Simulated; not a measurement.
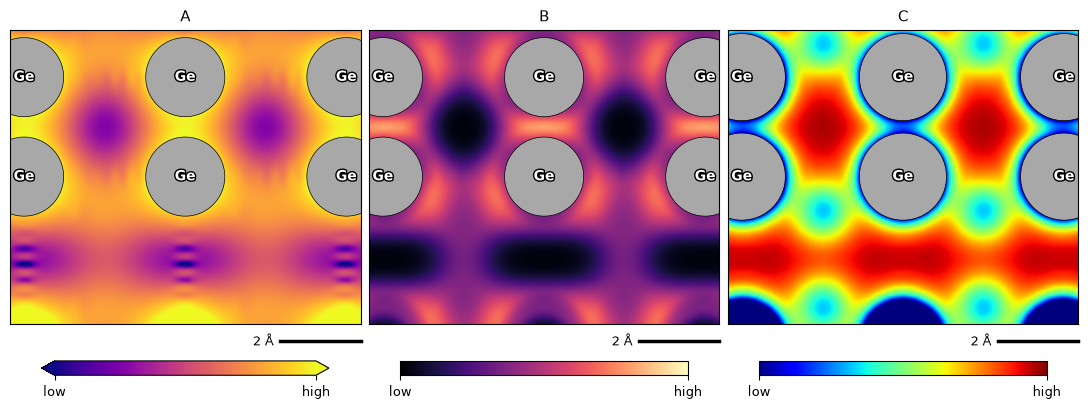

Ge: 3 fields on the (010) plane of the conventional cell, with unlabelled colour scales. Grey discs cover the atomic cores.

Space group P6₃/mmc; started from the lonsdaleite (2H) prototype, which need not be the ambient phase.

Computed with DFT, r2SCAN with spin-orbit coupling, plane waves, PAW.

Match the panels to the quantities (electron localisation function, electrostatic potential energy of an electron and valence pseudo-density).

Answer. Panel A: valence pseudo-density. Panel B: electron localisation function. Panel C: electrostatic potential energy of an electron (low next to the atoms, rising into the space between them). From the grid: Ge–Ge (2.47 Å): ρ is about 0.51 e/Å³ halfway; the ELF peaks at about 0.80 between the atoms, as expected for a covalent bond.

The run behind this (4 atoms in its input) needed 30 s on one NVIDIA H100 GPU, with 2 threads of AMD EPYC 7R13 (Zen 3). The host was shared with other jobs. The program was a development build.
